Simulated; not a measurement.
System: BeTe.

Input file:

```
crystal:
  lattice:
    - [5.6374628696, 0.0, 0.0]
    - [0.0, 5.6374628696, 0.0]
    - [0.0, 0.0, 5.6374628696]
  atoms:
    - { symbol: Be, position: [1.0000034334, 0.4999965666, 0.5000034334] }
    - { symbol: Be, position: [0.4999965666, 0.5000034334, 1.0000034334] }
    - { symbol: Be, position: [0.5000034334, 1.0000034334, 0.4999965666] }
    - { symbol: Be, position: [-3.4334e-06, -3.4334e-06, -3.4334e-06] }
    - { symbol: Te, position: [0.250003184, 0.249996816, 0.750003184] }
    - { symbol: Te, position: [0.249996816, 0.750003184, 0.250003184] }
    - { symbol: Te, position: [0.750003184, 0.250003184, 0.249996816] }
    - { symbol: Te, position: [0.749996816, 0.749996816, 0.749996816] }
kpoints:
  mp_grid: { grid: [6, 6, 6] }
  band_path:
    path:
      - [0.0, 0.0, 0.0]
      - [0.25, 1.0, 0.25]
      - [0.75, 0.75, 0.0]
      - [0.5, 0.5, 0.5]
      - [0.5, 1.0, 0.0]
    npoints: 1
hamiltonian:
  xc: r2scan
  dispersion: rvv10
scf:
  occupations: { method: fermi_dirac, width: 0.03 }
  n_extra_bands: 6
output:
  forces: true
  stress: true
  eigenvalues: true
  write_density: true
  write_potential: true
  elf: true
  volumetric_format: npy
```

Launched as:

```sh
dft run input.yaml --threads 4 --pin off --max-ram 4608MiB --backend cpu --events-out ev --progress --plain --runs-dir out
```

Below, planes, directions and counts refer to the conventional cell (a = 5.64 Å, b = 5.64 Å, c = 5.64 Å, α = 90.00°, β = 90.00°, γ = 90.00°).

Space group F-43m; a cell that goes back to a database of computed crystals (as listed there, or changed since), not necessarily the ambient phase; started from the FeSi-198 prototype, which need not be the ambient phase.

These are results of DFT, r2SCAN+rVV10, plane waves, PAW, not measurements.

Predict the valence pseudo-density and electron localisation function between the atoms.

Answer. Be–Te (2.44 Å): the density is about 0.51 e/Å³ at the midpoint; the ELF peaks at about 0.90 between the atoms, as expected for a shared electron pair.

Metal or insulator at this level of theory?

Answer. It is gapped, with a Kohn–Sham gap of 2.3 eV at the computed k-points, an upper bound to the gap of this method.

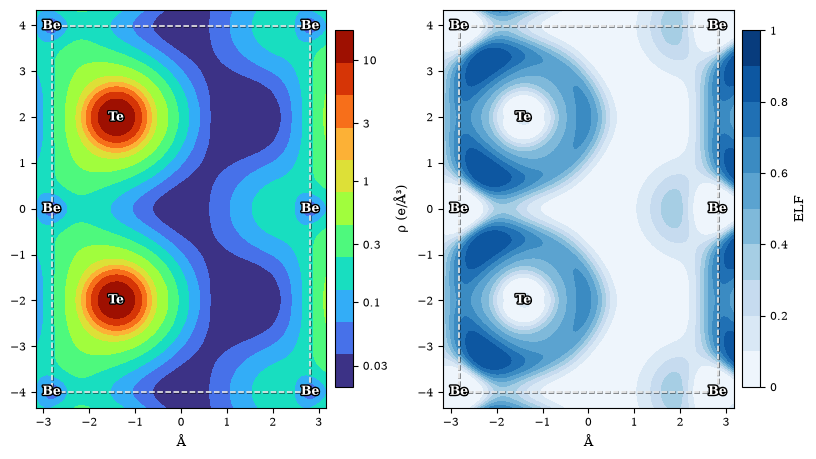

Computed valence pseudo-density and electron localisation function on the (011) plane of the conventional cell, in this order. 

The density is the valence pseudo-density of a PAW calculation; it isn't the true density close to the nuclei.

Run time: the r2SCAN+rVV10 single point behind this (8 atoms in its input) took 14 s of wall time on 4 threads of Arm Neoverse V1, with a peak memory of 0.94 GiB. The host was shared with other jobs. The program was a development build.
